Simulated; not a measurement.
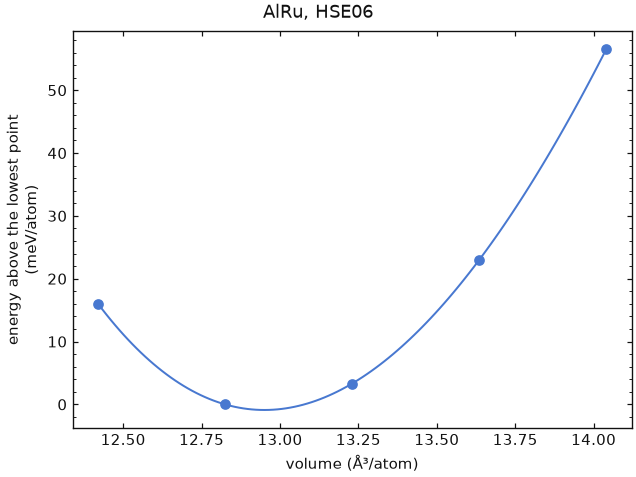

The picture above shows the energy above the lowest point against volume for AlRu, space group Pm-3m (No. 221) (one of a set of cubic test structures, which need not be the stable phase).

Calculation (development build): equation of state of a cubic crystal from periodic Kohn-Sham density functional theory without spin, third-order Birch-Murnaghan fit to the free energies; pressure corrected for the finite basis. Level: HSE06.

- structure type: CsCl
- atoms in cell: 2
- space group number: 221
- lattice centring: simple cubic
- k mesh: 4×4×4
- occupation method: Fermi–Dirac
- occupation width: 0.1 eV
- wave cutoff: 900 eV
- datasets: hand-made PAW
- density tolerance: 1e-10 eV
- bands: 18
- density cutoff ratio: 6
- search for lower states: default
- exchange singularity: regularized

> What equilibrium volume and bulk modulus follow from the curve?

A third-order Birch–Murnaghan fit gives V0 = 12.95 Å³/atom, B0 = 232 GPa and B′ = 4.3.

Caveats: coarse k-mesh, values are not converged in k.
